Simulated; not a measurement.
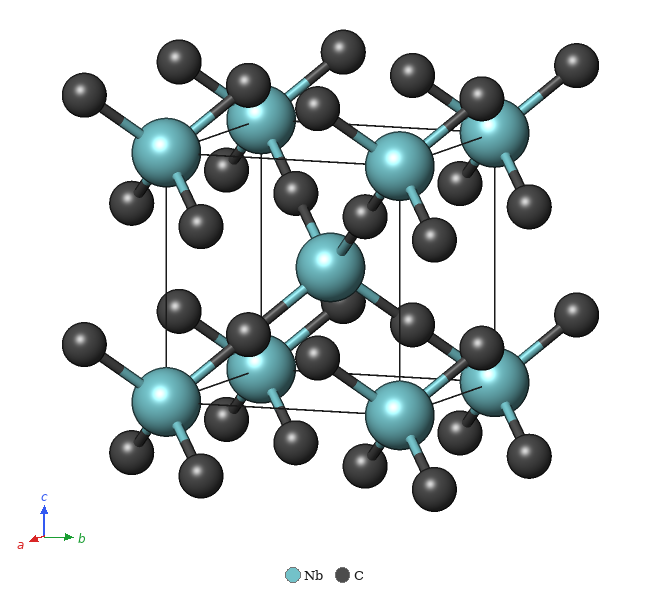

Structure drawing (ball-and-stick), viewed slightly off an axis. The frame is the conventional unit cell; atoms at its boundary are shown with their periodic copies. Every bond is drawn to its end, so some atoms lie outside the box. Cell: a = 4.67 Å, b = 4.67 Å, c = 4.67 Å, α = 90.00°, β = 90.00°, γ = 90.00°.

The initial geometry was a random cell made by a generator, so it need not be a real form of the compound. Earlier steps of the study may have refined or changed the cell and positions. It was the input of a calculation with the program.

Q: Describe the crystal.

A: The formula is NbC2. It is primitive cubic, space group Pn-3m (No. 224). In terms of structure types, this is cuprite (Cu₂O) type. With Z = 2, the cell contains 2 Nb, 4 C. Around each Nb lie four C in a tetrahedral arrangement at about 2.0 Å. The neighbours of C are two Nb in a linear arrangement at about 2.0 Å. The bonds build a three-dimensional framework.

The calculation: DFT PBE, scalar-relativistic, plane waves, PAW, with 420 eV cutoff, k-point mesh 8×8×8, Gaussian smearing of 0.1 eV, no spin polarisation.

Q: Metal or not?

A: No gap: in this calculation bands cross the Fermi level.

Q: List the Bader charges.

A: Nb +1.80 e; C -0.90 e.

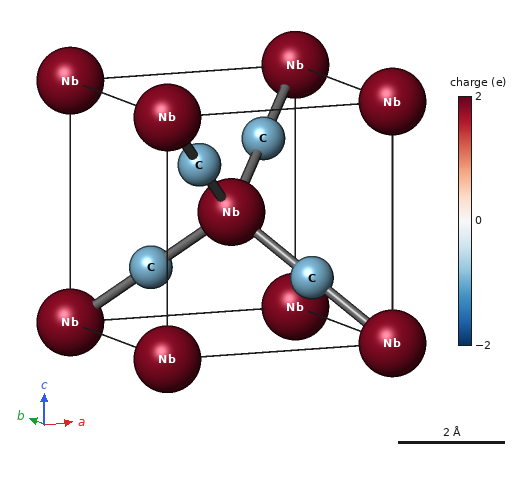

The atoms coloured by those charges. The run's cell of 6 atoms is drawn.

Q: Does this geometry sit at a stationary point of the energy?

A: Yes. All forces vanish to within 0.01 eV/Å. The pressure is 0.0 GPa, close to zero.

Time and hardware: the PBE single point behind this (6 atoms in its input) took 52 s of wall time on one thread of AMD EPYC 9R45 (Zen 5), with a peak memory of 0.47 GiB. The command was `dft run input.yaml --threads 1 --pin off --max-ram 2560MiB --backend cpu --events-out ev --progress --plain --runs-dir out`. The host was shared, and the program was a development build.
